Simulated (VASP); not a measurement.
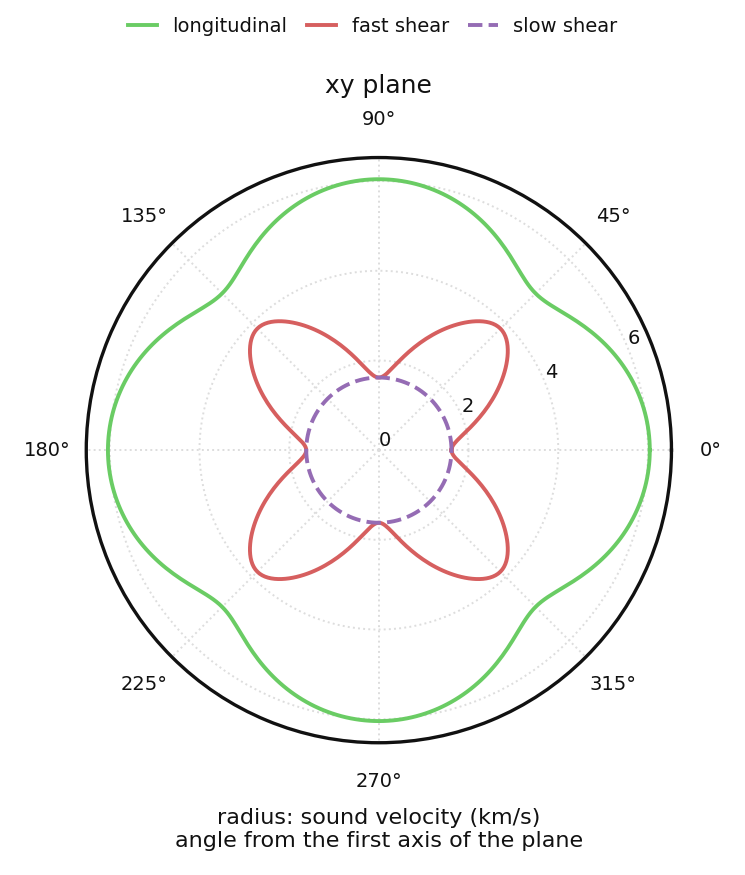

Computed with VASP 6.6.1: plane-wave DFT, no spin polarisation; elastic constants in Voigt order on the axes of the given cell. Level: PBEsol.

- k mesh: 12×12×12
- occupations: Gaussian
- smearing width: 0.05 eV
- potentials: VASP PAW PBE potentials, recommended
- wave cutoff: 600 eV

Structure:
```xyz
2
Lattice="2.7904 0.0000 0.0000 0.0000 2.7904 0.0000 0.0000 0.0000 2.7904" Properties=species:S:1:pos:R:3 pbc="T T T"
Hf    0.0000    0.0000    0.0000
N     1.3952    1.3952    1.3952
```

**Figure.** Sound velocities against the direction of travel in the xy plane, from the elastic constants and the density for HfN, space group Pm-3m (No. 221) (cell built by us, not taken from a database).

Along x the longitudinal wave runs at 6.04 km/s and the transverse ones at 1.62 and 1.62 km/s, the same along y and z; along x + y they run at 4.94, 3.83 and 1.62 km/s (density 14.7 g/cm³). Over all directions E runs from 110 to 503 GPa, a ratio of 4.6, a strong anisotropy. E is 503 GPa along x, y and z alike, and 110 GPa along the body diagonal x + y + z. The Hill averages are K = 249 GPa and G = 84 GPa; K/G = 2.98.

Input file:
```
SYSTEM = HfN
  PREC = Accurate
  ENCUT = 600
  EDIFF = 1E-8
  ISMEAR = 0
  SIGMA = 0.05
  LREAL = .FALSE.
  LASPH = .TRUE.
  NELM = 100
  ALGO = Normal
  ISIF = 3
  LWAVE = .FALSE.
  LCHARG = .FALSE.
  GGA = PS
  NBANDS = 14
  IBRION = 6
  NFREE = 2
  POTIM = 0.015
  NSW = 1
```

Launched with:
```bash
cat potpaw_PBE.64/Hf_pv/POTCAR potpaw_PBE.64/N/POTCAR > POTCAR
mpirun -np 1 vasp_std > vasp.out
```

On the elastic constants: the cell is under a tension of 2.7 GPa (a pressure of −2.7 GPa), the mean of the first three numbers on the first "in kB" line of OUTCAR. By the convention of its IBRION = 6 tables, VASP leaves the pressure out of the nine constants of the upper-left block (C11, C12, …, C33). The slopes of stress against strain, which give the moduli and decide stability, include it. So 2.7 GPa was taken from those nine before anything above was worked out or drawn, and the others, such as C44, are unchanged. That makes C11 536.9 GPa in place of 539.6.

Time and hardware: the PBEsol elastic-constant run behind this (2 atoms in its input) needed 5.2 min of wall time on one MPI rank of Intel Xeon 6975P-C (Granite Rapids). The host was shared with other jobs.
